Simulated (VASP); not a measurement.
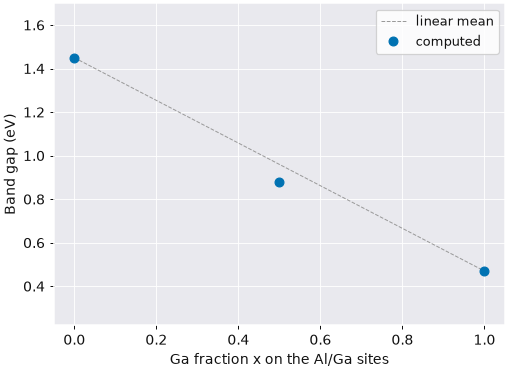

Band gap against composition for ordered alloys between AlAs (x = 0) and GaAs (x = 1) on the zincblende lattice, each cell relaxed with r2SCAN. Gaps are the smallest over the k points computed, and direct or indirect in the zone of each ordered cell. Level of theory: PBE, VASP PAW recommended PBE set, no spin polarisation, no spin-orbit coupling; code VASP.

**How large is the bowing?**

With b = (linear mean − gap)/[x(1 − x)], the cells give 0.3 eV for AlGaAs₂ (CuPt order).

| cell | x | atoms | space group | volume (Å³/atom) | gap (eV) | kind |
| --- | --- | --- | --- | --- | --- | --- |
| AlAs | 0.00 | 2 | F-43m | 22.88 | 1.45 | indirect |
| AlGaAs₂ | 0.50 | 4 | R3m (CuPt order) | 22.83 | 0.88 | direct |
| GaAs | 1.00 | 2 | F-43m | 22.74 | 0.47 | direct |

The end compounds differ in kind (AlAs indirect, GaAs direct), so a band edge changes place along the series and b mixes that crossover with true bowing. The end compounds differ by 0.2 % in lattice parameter (cube root of the volume). Small ordered cells aren't random alloys; their gaps depend on the ordering. Spin-orbit coupling is left out, which matters for As. LDA, GGA and most meta-GGA functionals understate gaps. AlGaAs₂: the cell was built by a generator and needn't be a form met in nature.

Run time: one of the runs behind this, the PBE single point (4 atoms in its input), took 2.9 min (wall time) on one MPI rank of Intel Xeon 6975P-C. The command was `mpirun -np 1 vasp_std`. The host was shared with other jobs.
